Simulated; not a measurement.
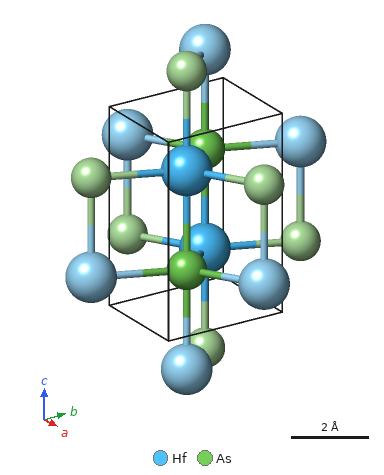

We look at a ball-and-stick model of the crystal slightly off an axis. The frame is the conventional unit cell; atoms at its boundary are shown with their periodic copies. Atoms of adjacent cells appear where they bond to atoms in the box, in fainter colours.

HfAs, space group P6_3/mmc (No. 194), a = 4.595 Å, b = 4.595 Å, c = 5.319 Å, α = 90.00°, β = 90.00°, γ = 120.00°. Starting structure: a structure type filled with these elements by a generator (whether the compound takes this form wasn't checked). Earlier steps of the study, as a rule a relaxation of our own, may have changed the cell and positions, so they can lie some per cent off the listed ones. It went into a calculation with the program.

This one geometry was computed with an electronic-structure code (DFT, plane waves, PAW) at four levels of theory: PBE with spin-orbit coupling, LDA, r2SCAN and PBEsol.

### Which level gives the highest pressure at this volume, and what does that say about its equilibrium volume?

Highest: PBE with spin-orbit coupling (-0.1 GPa), which points to the largest equilibrium volume. Lowest, with the smallest volume: LDA (-6.0 GPa). Levels within 0.5 GPa of each other can't be told apart.

### How does the band gap change with the level of theory?

All levels give a metal.

### Collect the results in a table.

| level | cutoff (eV) | k-mesh of the run's cell | gap (eV) | pressure (GPa) |
| --- | --- | --- | --- | --- |
| PBE with spin-orbit coupling | 420 | 10×10×6 | metal | -0.1 |
| LDA | 420 | 10×10×6 | metal | -6.0 |
| r2SCAN | 500 | 10×10×6 | metal | -1.7 |
| PBEsol | 420 | 10×10×6 | metal | -3.5 |

Gaps are taken on the k-mesh or band path of each run.

Wall times with 4 atoms in the input: LDA single point, 10 s; PBEsol single point, 11 s; r2SCAN single point, 26 s; PBE single point with spin-orbit coupling, 1.7 min. They ran on 2 threads of Arm Neoverse V1. Launch command: `dft run input.yaml --threads 2 --pin off --max-ram 2662MiB --backend cpu --events-out ev --progress --plain --runs-dir out`. This isn't a like-for-like benchmark. The hosts were shared, and the program was a development build.
